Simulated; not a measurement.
System: Al₃GaN₄, space group I-42m (No. 121), 8 atoms in the cell.

```xyz
8
Lattice="-2.2008 2.2008 4.3998 2.2008 -2.2008 4.3998 2.2008 2.2008 -4.3998" Properties=species:S:1:pos:R:3 pbc="T T T"
Al    0.0000    2.2008    2.1999
N     1.0721   -1.0721    3.2754
Al    0.0000    0.0000    4.3998
N     1.0721    1.0721    5.5242
Al    2.2008    0.0000    2.1999
N    -1.0721    1.0721    3.2754
Ga    0.0000    0.0000    0.0000
N     1.1288    1.1288    1.1244
```

DFT, HSE06, plane waves, PAW, no spin polarisation, 6×6×6 k mesh, 420 eV cutoff.

Predict the main features of the density of states.

There is a gap; over the k points computed it is 4.61 eV. The upper group of valence states starts about 6.8 eV under the valence-band top, with a gap beneath it; it holds about 24 electrons a cell.

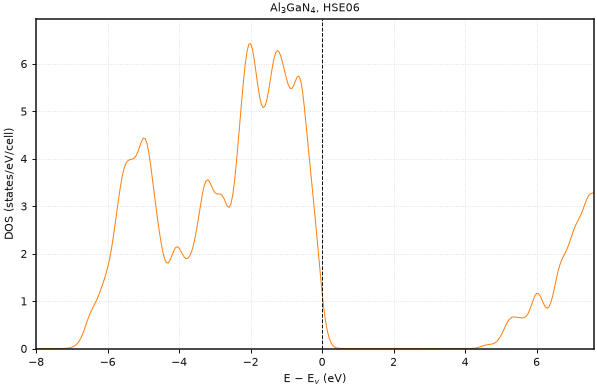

Density of states. Energies are counted from the top of the valence band. The curve is built from the levels of the k mesh with Gaussians 0.4 eV wide, which also blur the band edges.

Cost: the HSE06 single point behind this (8 atoms in its input) needed 2.2 min of wall time on 4 threads of Arm Neoverse V2, with a peak memory of 3.5 GiB. The host was shared, so the time is rough. The program was a development build.
